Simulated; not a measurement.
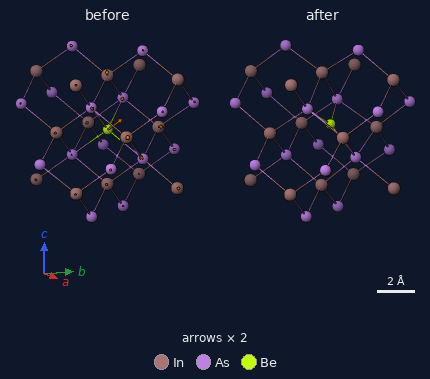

The structure of a defect cell of composition In$_{32}$As$_{32}$Be (cell charge +2) before (left) and after (right) a relaxation, at one scale. The orange arrows give the displacements, magnified 2 times.

A ball-and-stick model of the atoms within 5.8 Å of the atom that moves most (axes of the cell of the calculation (origin shifted)), seen slightly off an axis.

These are results of an electronic-structure code, DFT, PBEsol, PAW, plane waves, not measurements. (plane-wave cutoff 420 eV; k-point mesh 1 × 1 × 1; mesh shifted by (0.25, 0.25, 0.25); no spin polarisation; atoms relaxed in a fixed cell; force threshold 0.03 eV/Å; at most 80 steps)

### Describe what moved and what it gained.

The energy falls by 0.962 eV per cell of the calculation in 11 geometry steps. The largest force component goes from 1 to 0.025 eV/Å. The forces were under the threshold at step 4 (counted from 0), but the run went on from there. The Be atom moves most: 0.58 Å along [1 1 1]. Largest moves by element: Be 0.58 Å, In 0.18 Å, As 0.16 Å. The lattice vectors keep their values. Near-neighbour distances that change, for instance: As–Be 2.660 → 3.282 Å, As–Be 2.619 → 2.340 Å, As–Be 2.625 → 2.356 Å, As–In 2.563 → 2.815 Å. Bond angles that change, for instance: In–As–Be 71.4° → 87.9°, In–As–Be 71.8° → 87.9°, In–As–Be 177.8° → 165.2°.

Limits of the set-up: the cell is charged, on a uniform background, and energies carry no finite-size correction.

Cost: the run behind this (65 atoms in its input, 3 SCF iterations) took 21 s (wall time) on one NVIDIA GB300 GPU, with 8 threads of Arm Neoverse V2. Launch command: `dft run in.yaml --threads 8 --pin off --max-ram 118750MiB --runs-dir r --events-out ev --progress --plain --backend cuda --devices 0,`. The host was shared, and the program was a development build.
